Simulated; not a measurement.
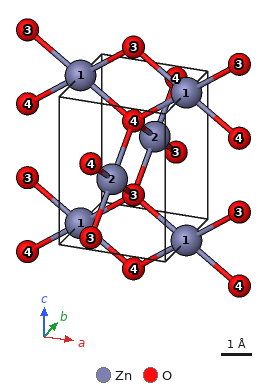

Crystalline ZnO (a generated structure, set up in P4_2/mmc) (coarse preliminary run), before the relaxation. The picture is a ball-and-stick view of the cell of the calculation, seen from a free direction.

These are results of an electronic-structure code, DFT PBE, scalar-relativistic, plane waves, PAW, not measurements.

Input file:
```yaml
crystal:
  lattice:
    - [3.87303079, 0.0, 0.0]
    - [0.0, 3.87303079, 0.0]
    - [0.0, 0.0, 5.47729267]
  atoms:
    - { symbol: Zn, position: [0.0, 0.5, 0.0] }
    - { symbol: Zn, position: [0.5, 0.0, 0.5] }
    - { symbol: O, position: [0.5, 0.5, 0.25] }
    - { symbol: O, position: [0.5, 0.5, 0.75] }
basis:
  ecutwfc: 420
kpoints:
  mp_grid: { grid: [4, 4, 4] }
hamiltonian:
  xc: pbe
scf:
  occupations: { method: gaussian, width: 0.1 }
  lower_state_search: "off"
output:
  forces: true
  stress: true
  eigenvalues: true
relax:
  adjacent_minimum: "off"
  f_tol: 0.04
  max_steps: 70
  cell: { stress_tol: 0.4 }
```

Launched with:
```bash
dft run input.yaml --threads 1 --pin off --max-ram 2048MiB --backend cpu --events-out ev --progress --plain --runs-dir out
```

**Predict the outcome.**

No atom moves by more than 0.005 Å relative to the cell. Cell: a = b 3.873 → 3.033 Å (−21.7 %), c 5.477 → 5.400 Å (−1.4 %). Volume −39.5 %. Among the contacts that change: Zn1–O3 2.372 → 2.030 Å. Among the angles between lasting bonds that change: O3–Zn1–O4 70.5° → 83.3°, O3–Zn1–O3 109.5° → 96.7°, Zn1–O3–Zn1 109.5° → 96.7°. The space group stays P4_2/mmc (No. 131). After 7 accepted moves (9 points after the start) the energy has fallen by 841 meV per atom. All forces vanish by symmetry, so only the cell relaxes. The pressure goes from −17.58 to −0.01 GPa. At 2 points the geometry stayed and the basis and grid were re-selected for the new cell (energy shift of 4.9 meV per atom at most each time).

Step by step:

```
step  E − E(0), meV/atom  pressure, GPa  volume, Å³/atom                      note
   0                0.00         -17.58           20.540                          
   1             -290.86         -17.17           18.209                          
   2             -542.79         -15.00           16.181                          
   3             -734.74          -9.93           14.351                          
   4             -836.64          -3.11           12.932                          
   5             -845.89           0.48           12.421                          
   6             -845.80          -0.01           12.475                          
   7             -840.92          -0.47           12.475  same geometry, new basis
   8             -841.22           0.02           12.422                          
   9             -841.00          -0.01           12.422  same geometry, new basis
```

The structure at the end:

```
CELL_PARAMETERS angstrom
3.03349 0.00000 0.00000
0.00000 3.03349 0.00000
0.00000 0.00000 5.39954
ATOMIC_POSITIONS crystal
Zn 0.00000 0.50000 0.00000
Zn 0.50000 0.00000 0.50000
O 0.50000 0.50000 0.25000
O 0.50000 0.50000 0.75000
```

The end point in the same view:

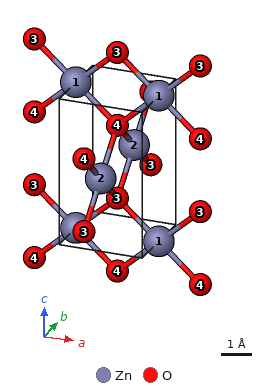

Limits of the set-up: the k-point mesh may be coarse for a cell with partly filled bands.

Timing: the PBE cell relaxation behind this (4 atoms in its input) took 21 s on one thread of Arm Neoverse V2, with a peak memory of 0.34 GiB. The host was shared, and the program was a development build.
